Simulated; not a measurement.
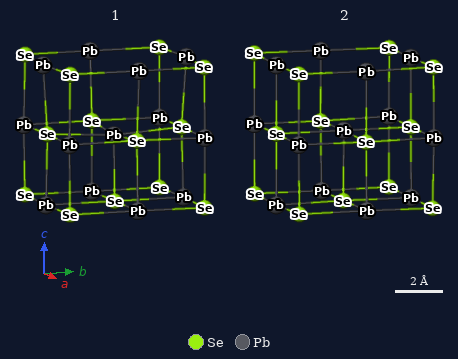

Two geometries of a defect cell of composition Se₃₁Pb₃₂ (cell charge +2), drawn at one scale. One is the start of a relaxation, the other its converged end. A ball-and-stick model of the atoms within 5.8 Å of the atom that moves most (axes of the cell of the calculation (origin shifted)), seen slightly off an axis.

Level of theory: DFT, PBEsol, PAW, plane waves. (plane-wave cutoff 420 eV; k-point mesh 1 × 1 × 1; mesh shifted by (0.25, 0.25, 0.25); no spin polarisation; atoms relaxed in a fixed cell; force threshold 0.03 eV/Å; at most 80 steps)

**Which geometry has the lower energy?**

Structure 1 is the relaxed one. The atom that moves furthest is a Pb atom (0.21 Å roughly along −c). Largest moves by element: Pb 0.21 Å, Se 0.08 Å. The lattice vectors keep their values. Near-neighbour distances that change, for instance: Pb–Se 3.051 → 2.868 Å, Pb–Se 2.989 → 3.064 Å, Pb–Se 3.034 → 3.105 Å, Pb–Se 3.078 → 3.014 Å. Among the angles between lasting bonds that change: Se–Pb–Se 179.3° → 172.3°, Se–Pb–Se 178.1° → 172.4°, Se–Pb–Se 88.9° → 94.3°. Over 5 geometry steps the energy falls by 0.541 eV per cell of the calculation. Largest force component: 0.47 eV/Å at the start, 0.011 eV/Å at the end. Cost: 7.8 s on 1 × NVIDIA GB200 with 8 threads of Arm Neoverse-V2, peak memory 2.2 GiB.

Limits of the set-up: the cell is charged, on a uniform background, and energies carry no finite-size correction.
